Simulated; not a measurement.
The calculation's input:

```
crystal:
  lattice:
    - [-4.3980076564, 4.3980076564, 0.0]
    - [-4.3951739762, 0.0028336802, 4.3984137464]
    - [-0.0028336802, 4.3951739762, 4.3984137464]
  atoms:
    - { symbol: Ti, position: [0.75, 0.75, 0.75] }
    - { symbol: Ti, position: [0.25, 0.75, 0.75] }
    - { symbol: Ti, position: [0.75, 0.25, 0.75] }
    - { symbol: Zr, position: [0.75, 0.75, 0.25] }
    - { symbol: Zr, position: [0.25, 0.25, 0.75] }
    - { symbol: Ti, position: [0.25, 0.75, 0.25] }
    - { symbol: Zr, position: [0.75, 0.25, 0.25] }
    - { symbol: Zr, position: [0.25, 0.25, 0.25] }
    - { symbol: "N", position: [0.0059466308, -0.0059466308, -0.0059466308] }
    - { symbol: "N", position: [0.5059466308, -0.0059466308, -0.0059466308] }
    - { symbol: "N", position: [0.0, 0.511879164, -0.011879164] }
    - { symbol: "N", position: [0.0, -0.0114337291, 0.5114337291] }
    - { symbol: "N", position: [0.5, 0.5114337291, -0.0114337291] }
    - { symbol: "N", position: [0.5, -0.011879164, 0.511879164] }
    - { symbol: "N", position: [-0.0059466308, 0.5059466308, 0.5059466308] }
    - { symbol: "N", position: [0.4940533692, 0.5059466308, 0.5059466308] }
basis:
  ecutwfc: 420
kpoints:
  mp_grid: { grid: [8, 8, 8] }
  band_path: { path: [[0.0, 0.0, 0.0], [0.0, -0.5, -0.5]], npoints: 1 }
hamiltonian:
  xc: pbesol
scf:
  occupations: { method: gaussian, width: 0.1 }
  n_extra_bands: 11
output:
  forces: true
  stress: true
  eigenvalues: true
  write_density: true
  write_potential: true
  elf: true
  volumetric_format: npy
```

Command:

```sh
dft run input.yaml --threads 4 --pin off --max-ram 10240MiB --backend cpu --events-out ev --progress --plain --runs-dir out
```

Below, planes, directions and counts refer to the conventional cell (a = 6.22 Å, b = 8.80 Å, c = 6.21 Å, α = 90.00°, β = 90.00°, γ = 90.00°).

Space group Imma; a generated structure, not necessarily the stable one; computed without spin polarisation.

Theory: DFT PBEsol, scalar-relativistic, plane waves, PAW.

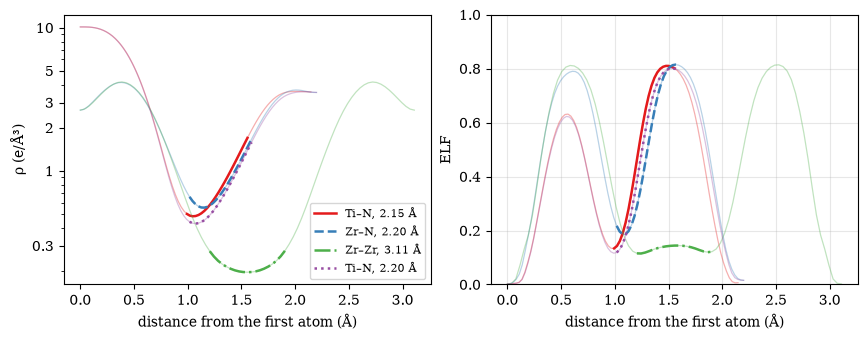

ZrTiN2. Valence charge density (pseudo) and ELF along straight lines between neighbouring atoms. Thin, pale parts lie inside the atomic spheres.

The density is the valence pseudo-density of a PAW calculation; it isn't the true density close to the nuclei.

Compare the contacts.

Answer. Ti–N (2.15 Å): ρ is about 0.48 e/Å³ halfway; the ELF peaks at about 0.80 in the valence shell of N, 0.7 Å from its nucleus, and is about 0.20 at the midpoint; no localised pair shows between them.
Zr–N (2.20 Å): ρ is about 0.56 e/Å³ halfway; the ELF peaks at about 0.80 in the valence shell of N, 0.6 Å from its nucleus, and drops to about 0.20 between the two atoms: no shared electron pair shows on this line.
Zr–Zr (3.11 Å): ρ is about 0.2 e/Å³ halfway; the ELF is about 0.15 at the midpoint; no shared electron pair shows on this line.
Ti–N (2.20 Å): the density is about 0.43 e/Å³ at the midpoint; the ELF peaks at about 0.80 in the valence shell of N, 0.7 Å from its nucleus, and is about 0.20 at the midpoint; no shared electron pair shows on this line.

Time and hardware: the run behind this (16 atoms in its input) needed 53 s of wall time on 4 threads of Arm Neoverse N1, with a peak memory of 1.3 GiB. The host was shared with other jobs. The program was a development build.
